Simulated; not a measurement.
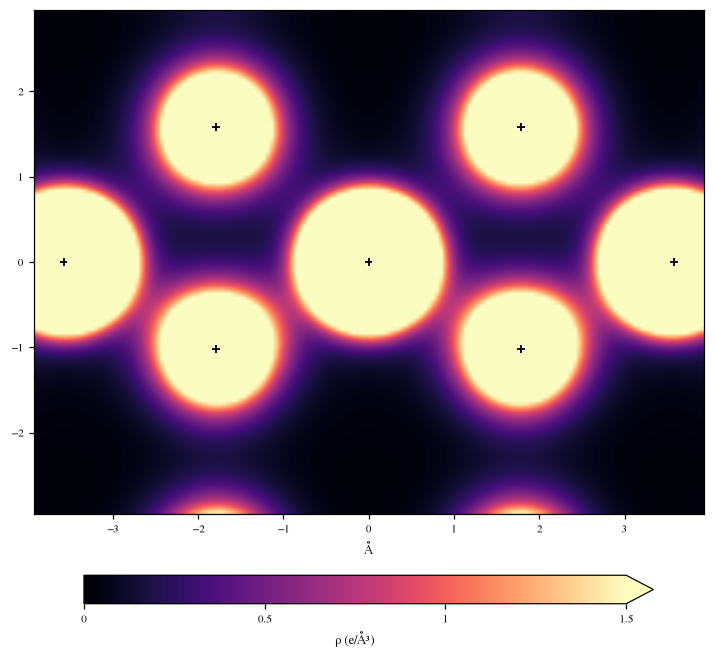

The valence charge density (pseudo) on a plane through atoms (crosses mark nuclei in the plane).

The calculation used DFT, r2SCAN, plane waves, PAW.

Candidates:
A. MgF₂, a = 4.92 Å, b = 4.92 Å, c = 4.92 Å, α = 90.00°, β = 90.00°, γ = 90.00°. Space group Fm-3m; a cell that goes back to a database of computed crystals (as listed there, or changed since), not necessarily the ambient phase; started from the fluorite host prototype, which need not be the ambient phase.
B. La₂O₃, a = 7.28 Å, b = 7.28 Å, c = 9.16 Å, α = 102.38°, β = 102.38°, γ = 31.36°. Space group P-3m1; a cell that goes back to a database of computed crystals (as listed there, or changed since), not necessarily the ambient phase; started from the B-type host prototype, which need not be the ambient phase.
C. HfO₂, a = 3.58 Å, b = 3.58 Å, c = 5.20 Å, α = 90.00°, β = 90.00°, γ = 90.00°. Space group P4₂/nmc; a cell that goes back to a database of computed crystals (as listed there, or changed since), not necessarily the ambient phase; started from the tetragonal host prototype, which need not be the ambient phase.

Which candidate gave the map?

Answer. Candidate C: HfO₂ on the (010) plane of the conventional cell, which holds Hf and O. Hf–O (2.06 Å): ρ is about 0.82 e/Å³ halfway. Hf–O (2.39 Å): the density is about 0.33 e/Å³ at the midpoint.

Wall-clock times: r2SCAN single point (3 atoms), 1.5 s on 2 threads; r2SCAN relaxation (2 runs, 6 to 15 atoms), 32 s to 8.6 min each on 2 threads, plus one NVIDIA H100 GPU for one of the runs. They ran on 2 threads of AMD EPYC 7R13 (Zen 3), plus one NVIDIA H100 GPU for one of the runs. The times give a sense of scale, and aren't a controlled comparison. The machines were shared, so the times are rough. The program was a development build.
